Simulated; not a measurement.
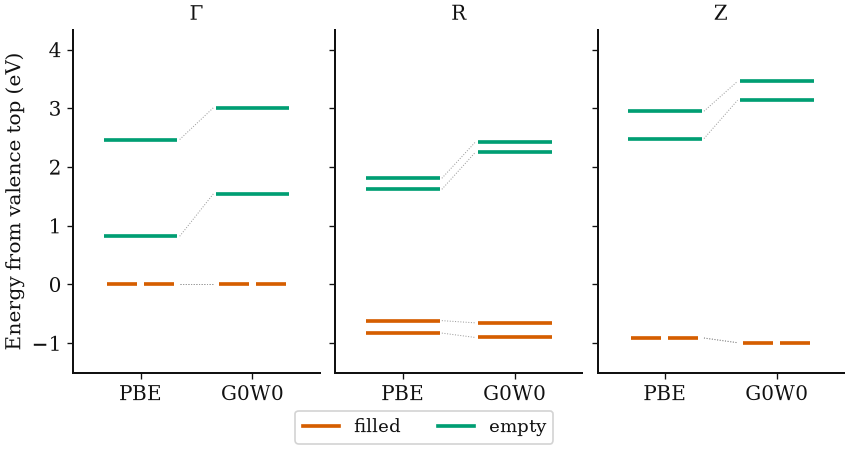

Levels at Γ, R and Z in PBE and in G0W0, each set counted from its own valence top.

System: ZnCdTe₂ (ordered alloy on zincblende lattice), space group P-4m2, 4 atoms in the cell, relaxed with r2SCAN; a = 4.464 Å, c = 6.382 Å (tetragonal axes). Starting point: PBE, built-in PAW set, no spin polarisation, no spin-orbit coupling, 4×4×2 k mesh, 420 eV cutoff, fixed occupations. Many-body step: G0W0 with empty bands 206, screening cutoff 80 eV and frequency treatment contour deformation.

What does G0W0 do to the gap?

Answer. Over the k points that were corrected, the smallest gap goes from 0.82 eV in PBE (direct at Γ) to 1.54 eV in G0W0 (direct at Γ), a change of +0.72 eV (+88 %).

Is the correction a rigid shift of the empty levels?

Answer. Counted from the valence top, the lowest empty level moves by +0.72 eV at Γ, +0.63 eV at R and +0.66 eV at Z; over the 6 points that were corrected the shifts run from +0.52 to +0.72 eV: a spread of 0.20 eV on a mean of 0.65 eV, so one scissor shift describes this level only roughly. The top filled level also moves against the valence top, by −0.11 eV at M.

What are the quasiparticle weights at the band edges?

Answer. The quasiparticle weight (renormalisation factor) lies between 0.71 and 0.76 for the top filled and first empty levels.

| k point | PBE direct gap (eV) | G0W0 direct gap (eV) |
| --- | --- | --- |
| Γ | 0.82 | 1.54 |
| R | 2.24 | 2.91 |
| Z | 3.40 | 4.13 |

The k mesh is coarse (spacing up to 0.49 Å⁻¹), so the values aren't converged. The filled d shell of Cd and Zn makes such GW gaps lie low. The GW screening of so narrow a gap isn't settled on this k mesh. Spin-orbit coupling is left out, which matters for Te. The cell was built by a generator and needn't be a form met in nature. Bands, cutoffs and mesh are finite, so these values aren't at the basis limit.

The run behind this (4 atoms in its input) took 65 s of wall time on 2 threads of Arm Neoverse V2, with a peak memory of 0.8 GiB. Command: `dft run input.yaml --threads 2 --pin off --max-ram 3686MiB --backend cpu --events-out ev --progress --plain --runs-dir out`. The host was shared with other jobs. The program was a development build.
